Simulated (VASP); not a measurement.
```
Cu Cl
1.0
     5.08154    0.00000    0.00000
     0.00000    5.08154    0.00000
     0.00000    0.00000    5.08154
Cu Cl
4 4
Direct
  0.00000 0.00000 0.00000
  0.50000 0.50000 0.00000
  0.50000 0.00000 0.50000
  0.00000 0.50000 0.50000
  0.50000 0.00000 0.00000
  0.00000 0.50000 0.00000
  0.00000 0.00000 0.50000
  0.50000 0.50000 0.50000
```

Space group Fm-3m; started from the rocksalt prototype, which need not be the ambient phase; computed pressure about −6 GPa in this cell.

All numbers below come from DFT, LDA, plane waves, PAW in VASP.

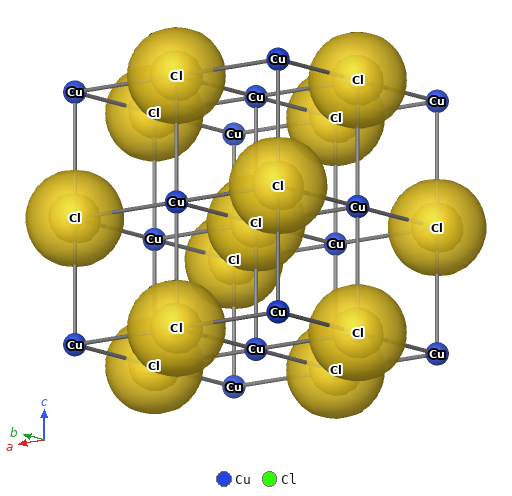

CuCl. Isosurface of the electron localisation function at 0.8 (yellow), seen at an oblique angle. Only the valence region is drawn (cores and ρ < 0.01 e/Å³ removed). Sticks mark near contacts.

In a PAW calculation such maps are meaningful between the atoms, not at the nuclei.

### What do the ELF domains correspond to?

The surface consists of four regions wrapped around Cl (the valence shell of each), counted in one cell of 8 atoms. Regions shared between cells count once. Profiles from the grid: Cu–Cl (2.54 Å): the ELF peaks at about 0.85 in the valence shell of Cl, 0.7 Å from its nucleus, and drops to about 0.10 between the two atoms; no localised pair shows between them.

### Does the calculation give a band gap?

It is gapped, with a Kohn–Sham gap of 0.27 eV on the k-point mesh, an upper bound to the gap of this method.

Timing: the LDA single point behind this (2 atoms in its input) took 20 s of wall time on one MPI rank of Intel Xeon Platinum 8488C. Command: `mpirun -np 1 vasp_std`. The host was shared, so the time is rough.
